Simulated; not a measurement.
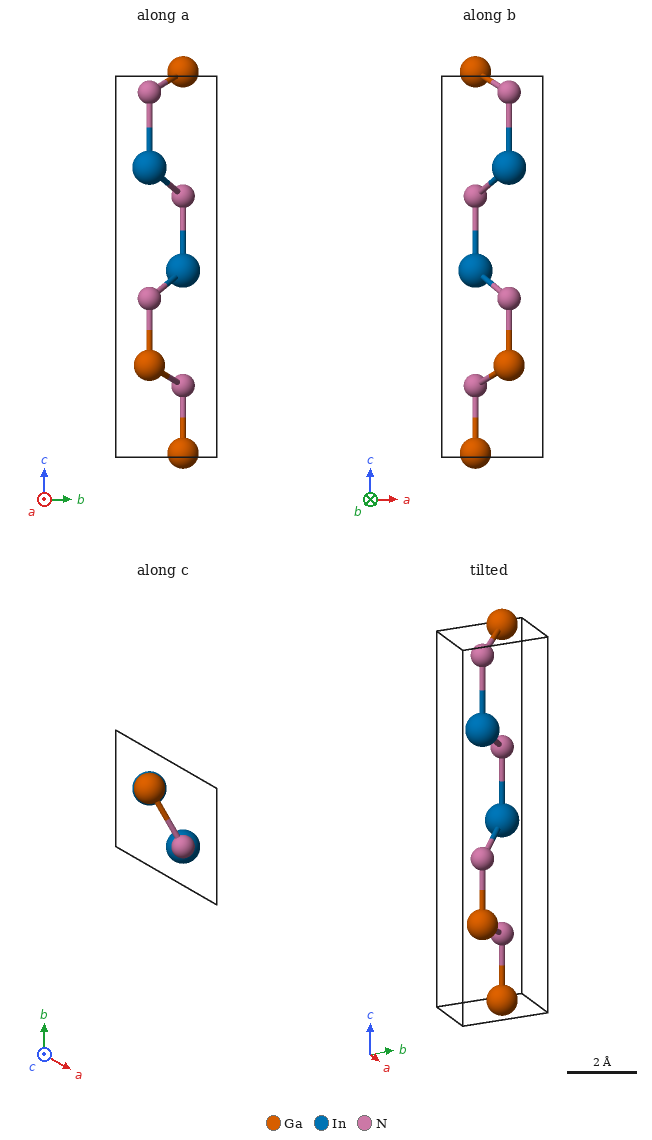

This ball-and-stick model is shown along the a axis, along the b axis, along the c axis and slightly off an axis. The edges of the conventional unit cell are marked.

Lattice parameters: a = 3.396 Å, b = 3.396 Å, c = 11.122 Å, α = 90.00°, β = 90.00°, γ = 120.00°.

Put the structure into a table of Wyckoff sites, with free fractional coordinates to two decimals.

Answer. Space group P3m1 (No. 156).
| atom | site | x | y | z |
| --- | --- | --- | --- | --- |
| Ga | 1b | 0.3333 | 0.6667 | 0.01 |
| In | 1b | 0.3333 | 0.6667 | 0.49 |
| Ga | 1c | 0.6667 | 0.3333 | 0.24 |
| In | 1c | 0.6667 | 0.3333 | 0.76 |
| N | 1b | 0.3333 | 0.6667 | 0.19 |
| N | 1b | 0.3333 | 0.6667 | 0.69 |
| N | 1c | 0.6667 | 0.3333 | 0.42 |
| N | 1c | 0.6667 | 0.3333 | 0.96 |

Origin of the cell: a structure type filled with these elements by a generator (whether the compound takes this form wasn't checked). This is the structure after a relaxation with the program, DFT, PBE, plane waves, PAW.

Cost: the PBE relaxation behind this (8 atoms in its input) needed 61 s (wall time) on 2 threads of AMD EPYC 7R13 (Zen 3), with a peak memory of 0.49 GiB. The host was shared with other jobs. The program was a development build.
